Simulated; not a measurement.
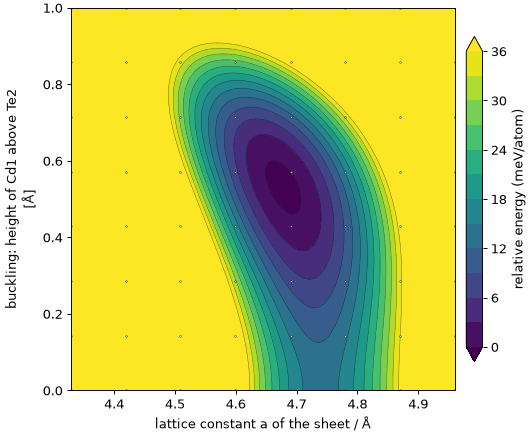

A two-dimensional sheet of CdTe of the honeycomb type (2 atoms in the cell). 
- The lattice constant and the buckling of a sheet are varied, nothing relaxed.
- Coordinates scanned: (1) lattice constant a of the sheet (both vectors scaled alike); (2) buckling: height of Cd1 above Te2.
- Grid: 8 × 8 points.
- Points are written as (first, second).
- Energies: meV/atom, counted from the lowest grid point.
- These are results of DFT PBE+D3(BJ), scalar-relativistic, plane waves, PAW, not measurements. Settings: cutoff 420 eV, k-mesh 9×9×1, gaussian smearing 0.02 eV, no spin polarisation.

Drawn: filled contours, dots at the grid points, one colour for all values above the top of the scale. Between grid points the surface is interpolated.

**Estimate the position of the minimum and the force constants in these coordinates.**

The interpolated minimum is at the first coordinate ≈ 4.68 Å, the second coordinate ≈ 0.533 Å. The curvatures there are about 5.7 eV/Å² and 1 eV/Å², with a cross term of about 1.3 eV/Å² (per cell of 2 atoms). Round the minimum the valley is somewhat tilted: raising the first coordinate shifts the best value of the second coordinate downwards (coupling k₁₂/√(k₁₁k₂₂) about 0.5).

PAW datasets: the set soft_1.

Run time: the run behind this (2 atoms in its input) took 19 min of wall time on one thread of Arm Neoverse V1. Launch command: `dft run input.yaml --threads 1 --pin off --max-ram 3072MiB --backend cpu --events-out ev --progress --plain --runs-dir out`. The host was shared, so the time is rough. The program was a development build.
